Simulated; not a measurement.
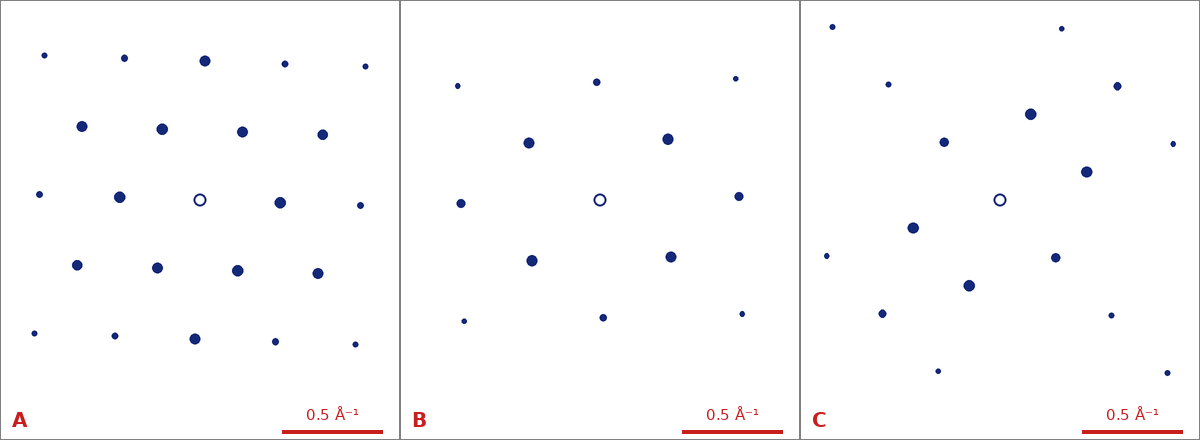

Computed electron diffraction patterns, 200 kV, single scattering only, B = 0.5 Å².

All three come from Al, space group P6_3/mmc (No. 194), a = 2.877 Å, c = 4.647 Å (hexagonal axes). Structure: coordinates from a relaxation at fixed volume with DFT r2SCAN, scalar-relativistic, plane waves, PAW; the starting structure was generated, so it need not be a known form of this composition.

```
atom  site  symmetry       x       y       z
  Al    2d      -6m2  0.3333  0.6667  0.7500
```

Assign the zone axes [001], [101], [211] to A, B and C.

A is [001]: hexagonal net of 1 -1 0 at d = 2.49 Å and 1 0 0 at d = 2.49 Å, at 60.0°. B is [211]: centred rectangular net of 0 1 -1 at d = 2.20 Å and -1 1 1 at d = 2.20 Å, at 80.5°. C is [101]: centred rectangular net of 0 1 0 at d = 2.49 Å and 1 0 -1 at d = 2.20 Å, at 63.9°.

Time and hardware: the r2SCAN fixed-volume relaxation behind this (2 atoms in its input) took 6.4 s (wall time) on 2 threads (processor not recorded). The program was a development build.
